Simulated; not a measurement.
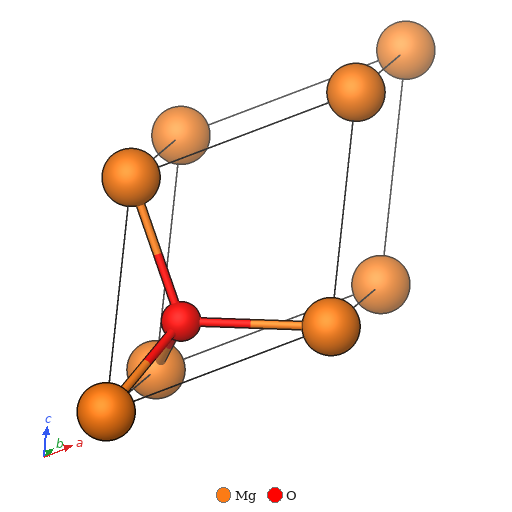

System: MgO, space group F-43m (No. 216) (cell built by us, not taken from a database). The picture shows the cell.

Input file:
```
crystal:
  lattice:
    - [0.0, 2.2877, 2.2877]
    - [2.2877, 0.0, 2.2877]
    - [2.2877, 2.2877, 0.0]
  atoms:
    - { symbol: Mg, position: [0.0, 0.0, 0.0] }
    - { symbol: O, position: [0.25, 0.25, 0.25] }
basis:
  ecutwfc: 420
kpoints:
  mp_grid: { grid: [8, 8, 8] }
hamiltonian:
  xc: pbesol
scf:
  occupations: { method: fixed }
output:
  forces: true
  stress: true
  eigenvalues: true
  polarization: {}
elastic:
  mode: relaxed_ion
  stencil: two_point
```

Command:
```bash
dft run input.yaml --threads 1 --pin off --max-ram 1228MiB --backend cpu --events-out ev --progress --plain --runs-dir out
```

Calculation: proper piezoelectric stress tensor of an insulator from Berry phases at small strains, Voigt columns xx yy zz yz xz xy, Cartesian axes of the cell vectors; plane waves with PAW datasets, Γ-centred k mesh. Level: PBEsol, no spin polarisation.

- wave cutoff: 420 eV
- k mesh: 8×8×8
- occupations: fixed
- pressure: 0 GPa
- ions: relaxed
- strain amplitude: 0.002

Describe the result: the piezoelectric tensor e in Voigt notation.

The largest components, equal in size at 0.788 C/m², are e14, e25 and e36. Three components exceed 1 % of the largest: e14 = 0.788, e25 = 0.788, e36 = 0.788 C/m².

```tsv
	xx	yy	zz	yz	xz	xy
x	0.000	0.000	0.000	0.788	0.000	0.000
y	0.000	0.000	0.000	0.000	0.788	0.000
z	0.000	0.000	0.000	0.000	0.000	0.788
```

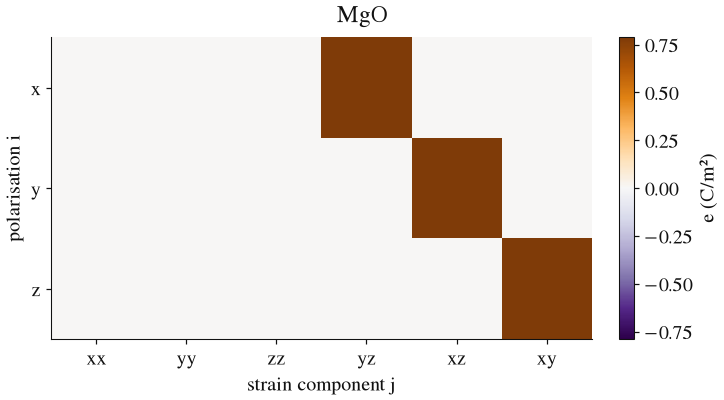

The PBEsol elastic-constant run behind this (2 atoms in its input) took 30 s on one thread of Intel Xeon Platinum 8375C (Ice Lake), with a peak memory of 0.32 GiB. The host was shared, and the program was a development build.
